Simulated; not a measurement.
The calculation's input:

```
crystal:
  lattice:
    - [3.05472532, 0.0, 0.0]
    - [-1.52736266, 2.6454697287, 0.0]
    - [0.0, 0.0, 4.8238293012]
  atoms:
    - { symbol: Ta, position: [0.0, 0.0, 0.0], spin: 0.26 }
    - { symbol: O, position: [0.3333333333, 0.6666666667, 0.2239576314] }
    - { symbol: O, position: [0.6666666667, 0.3333333333, 0.7760423686] }
basis:
  ecutwfc: 500
kpoints:
  mp_grid: { grid: [18, 18, 10] }
hamiltonian:
  xc: r2scan
scf:
  occupations: { method: gaussian, width: 0.1 }
output:
  forces: true
  stress: true
  eigenvalues: true
  populations: true
  write_density: true
  write_potential: true
  elf: true
  volumetric_format: npy
magnetization:
  spin_polarized: true
relax:
  adjacent_minimum: "off"
  f_tol: 0.01
  max_steps: 80
  cell: { stress_tol: 0.05 }
```

Run with:

```sh
dft run input.yaml --threads 1 --pin off --max-ram 2560MiB --backend cpu --events-out ev --progress --plain --runs-dir out
```

Below, planes, directions and counts refer to the conventional cell (a = 3.06 Å, b = 3.06 Å, c = 4.87 Å, α = 90.00°, β = 90.00°, γ = 120.00°).

The fields are those of the run's last geometry, not of the input's.

Space group P-3m1; started from the cadmium iodide (1T) prototype, which need not be the ambient phase; spin-polarised.

The calculation used DFT r2SCAN, scalar-relativistic, plane waves, PAW.

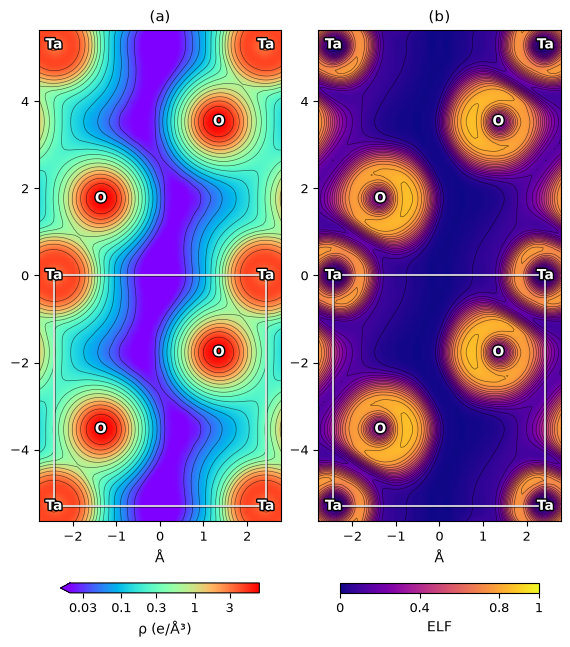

TaO₂. (a) valence electron density; (b) electron localisation function on the (110) plane of the conventional cell.

The density is the valence pseudo-density of a PAW calculation; it isn't the true density close to the nuclei.

Interpret the plot.

Answer.
- The plane passes through Ta and O nuclei.
- Ta–O (2.07 Å): the density is about 0.72 e/Å³ at the midpoint; the ELF peaks at about 0.80 in the valence shell of O, 0.6 Å from its nucleus, and drops to about 0.15 between the two atoms: no localised pair shows between them.
- Between the atoms the lowest density in this plane is 0.01 e/Å³.
- The features right at Ta lie inside the PAW spheres, where the map follows smoothed inner orbitals and isn't to be read closely.

Does the calculation give a band gap?

Answer. It has no gap at the Fermi level in this calculation; for some compounds with open d or f shells that is a failure of the functional, or of the magnetic order tried, and not a property.

Time and hardware: the r2SCAN cell relaxation behind this (3 atoms in its input) needed 13 min (wall time) on one thread of Intel Xeon at 2.5 GHz (Skylake/Cascade Lake), with a peak memory of 0.83 GiB. The host was shared, and the program was a development build.
